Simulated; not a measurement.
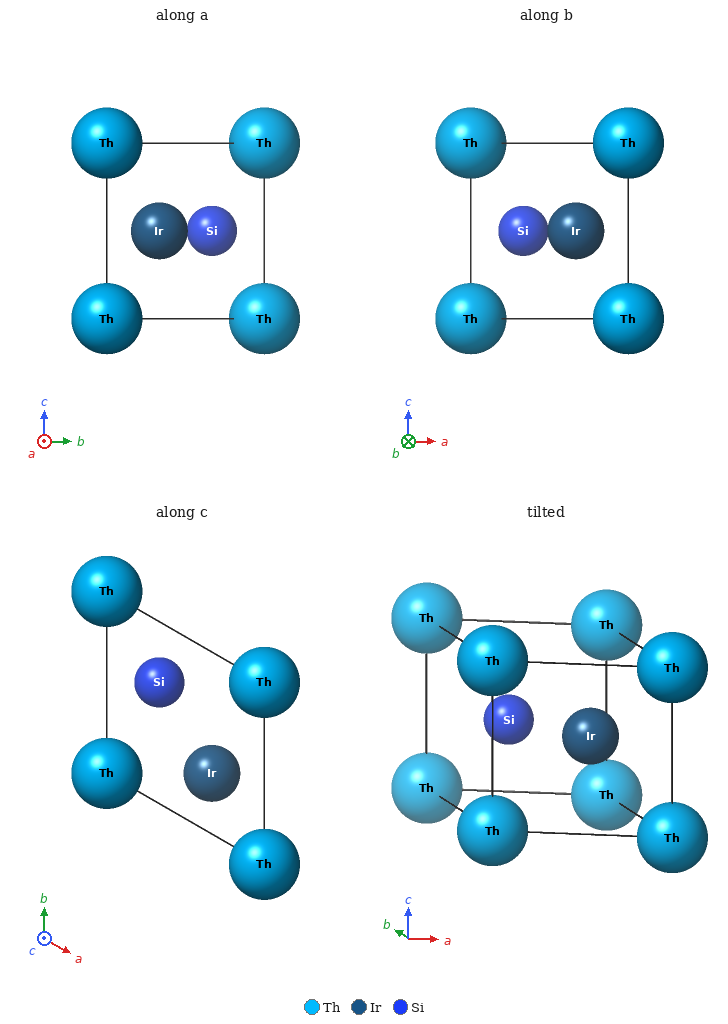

A spheres-only picture of a crystal structure, seen along the a axis, along the b axis, along the c axis and slightly off an axis. The conventional unit cell is outlined; an atom on or near a face, edge or corner is repeated at each equivalent position.

Lattice parameters: a = 4.2069 Å, b = 4.2069 Å, c = 4.0598 Å, α = 90.000°, β = 90.000°, γ = 120.000°.

Question: From the views, write a CIF in P1 with every atom of the cell.

Answer:
```cif
data_structure
_symmetry_space_group_name_H-M 'P 1'
_symmetry_Int_Tables_number 1
_cell_length_a 4.2069
_cell_length_b 4.2069
_cell_length_c 4.0598
_cell_angle_alpha 90.000
_cell_angle_beta 90.000
_cell_angle_gamma 120.000
_cell_volume 62.22
loop_
_atom_site_label
_atom_site_type_symbol
_atom_site_fract_x
_atom_site_fract_y
_atom_site_fract_z
_atom_site_occupancy
Th1 Th 0.0000 0.0000 0.0000 1
Ir1 Ir 0.6667 0.3333 0.5000 1
Si1 Si 0.3333 0.6667 0.5000 1
```

The cell started as a structure type filled with these elements by a generator (whether the compound takes this form wasn't checked). It was relaxed at fixed volume with DFT PBEsol, scalar-relativistic, plane waves, PAW.

The PBEsol fixed-volume relaxation behind this (3 atoms in its input) needed 26 s (wall time) on 4 threads (processor not recorded). The program was a development build.
